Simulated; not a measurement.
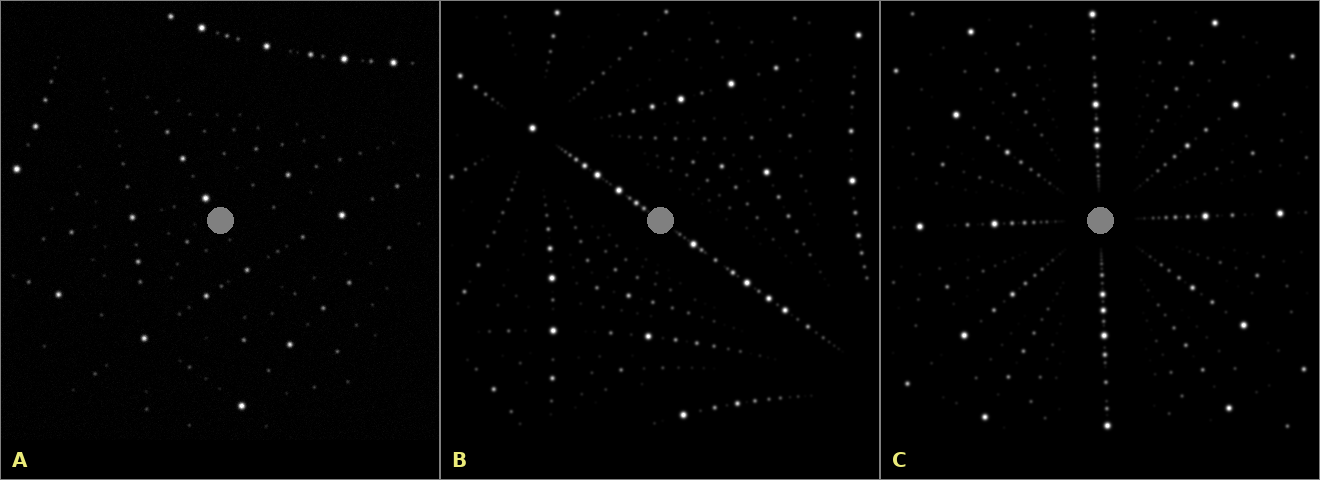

Simulated back-reflection Laue patterns (white X-rays, 0.45 to 2.2 Å, flat plate covering ±45° about the beam, kinematic intensities, seen from the source). Crystal: Ge, space group Cmcm (No. 63), a = 2.93 Å, b = 7.32 Å, c = 3.71 Å. Structure: coordinates from a relaxation with DFT PBE, scalar-relativistic, plane waves, PAW; the starting structure was generated, so it need not be a known form of this composition.

| atom | site | symmetry | x | y | z |
| --- | --- | --- | --- | --- | --- |
| Ge | 4c | m2m | 0.5000 | 0.6409 | 0.2500 |

> The directions [010], [011], [111] point towards the source, in some order. Which is which?

A: [111], symmetry 1 (no symmetry). B: [011], symmetry m (one mirror line). C: [010], symmetry 2mm (a twofold axis with two mirror lines). The Laue class is mmm.

The PBE cell relaxation behind this (2 atoms in its input) took 10 min of wall time on one thread (processor not recorded). The program was a development build.
